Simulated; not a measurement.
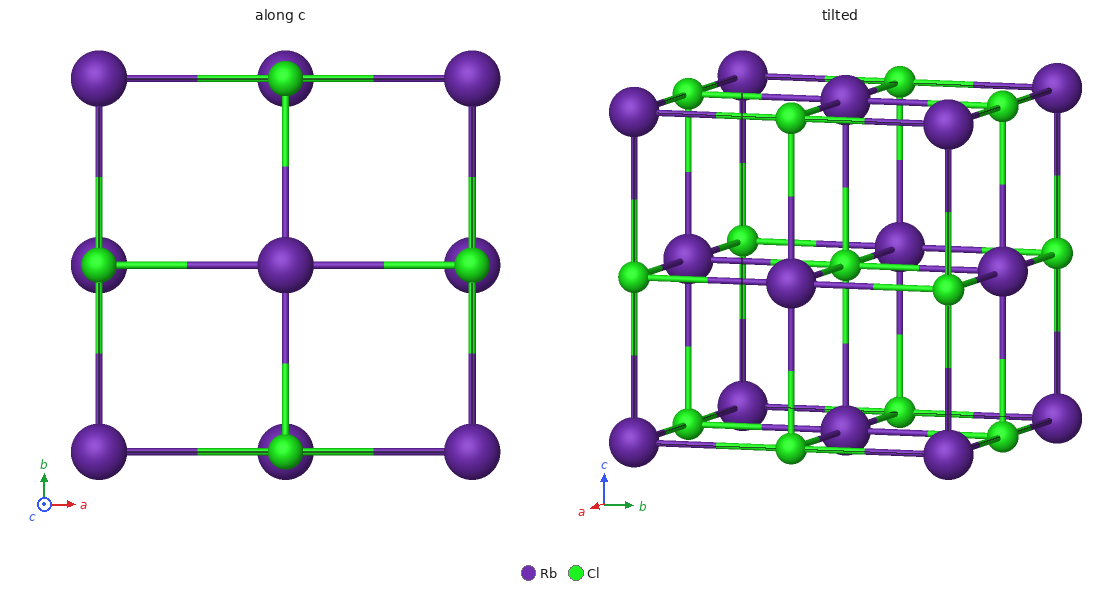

Drawn in the ball-and-stick manner and seen along the c axis and slightly off an axis. The lines enclose the conventional unit cell; boundary atoms appear with their images.

RbCl, space group Fm-3m (No. 225), a = 6.77 Å, b = 6.77 Å, c = 6.77 Å, α = 90.00°, β = 90.00°, γ = 90.00°.

Theory: DFT, r2SCAN, plane waves, PAW. Numerical settings: E_cut = 500 eV, k-points about 0.27 Å⁻¹ apart, no spin polarisation.

Question: Is it conducting or gapped at this level?

Answer: An insulator at this level, with a gap of 5.34 eV, direct.

Question: What pressure does the calculation give for this cell?

Answer: The computed pressure is -1.0 GPa (stretched: it would shrink).

It derives from a structure type filled with these elements by a generator (whether the compound takes this form wasn't checked). The cell was then strained or its atoms displaced on purpose. The program was used for an electronic-structure calculation on it.

Run time: the r2SCAN single point behind this (2 atoms in its input) needed 4.5 s of wall time on 4 threads (processor not recorded). Launch command: `dft run input.yaml --threads 4 --pin off --max-ram 3686MiB --backend cpu --events-out ev --progress --plain --runs-dir out`. The program was a development build.
